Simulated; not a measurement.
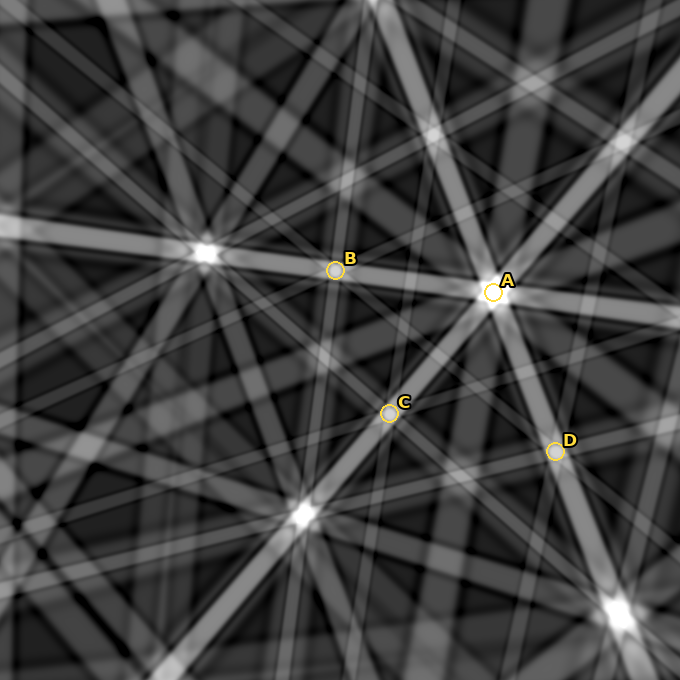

Simulated Kikuchi (electron backscatter) pattern at 20 kV: kinematic bands of width 2θ(Bragg) in gnomonic projection, seen from the camera side; the frame spans ±37° from its centre. Crystal: AgI, space group P6_3mc (No. 186), a = 4.686 Å, c = 22.971 Å (hexagonal axes). Structure: coordinates from a relaxation with DFT PBE, scalar-relativistic, plane waves, PAW; the starting structure was generated, so it need not be a known form of this composition.

```csv
atom,site,symmetry,x,y,z
Ag,2b,3m.,0.6667,0.3333,0.0000
I,2b,3m.,0.6667,0.3333,0.1249
Ag,2a,3m.,0.0000,0.0000,0.1666
I,2a,3m.,0.0000,0.0000,0.2917
Ag,2b,3m.,0.6667,0.3333,0.3334
I,2b,3m.,0.6667,0.3333,0.4583
```

Pole A is [001] and pole B is [1-11].

Question: Index the poles C and D.

Answer: C is [211], 19.5° from A and 19.2° from B. D is [121], 19.5° from A and 33.5° from B.

Question: Which band joins A and B, and how wide is it?

Answer: It comes from the planes common to both zones. The strongest order is 1 1 0 with d = 2.343 Å, so the band is 2θ = 2.1° wide (λ = 0.0859 Å). Other orders of the same planes (2 2 0) lie on the same centre line with other widths.

Timing: the PBE cell relaxation behind this (12 atoms in its input) needed 4.4 min of wall time on one thread of Arm Neoverse V2, with a peak memory of 0.98 GiB. Command: `dft run input.yaml --threads 1 --pin off --max-ram 2560MiB --backend cpu --events-out ev --progress --plain --runs-dir out`. The host was shared, so the time is rough. The program was a development build.
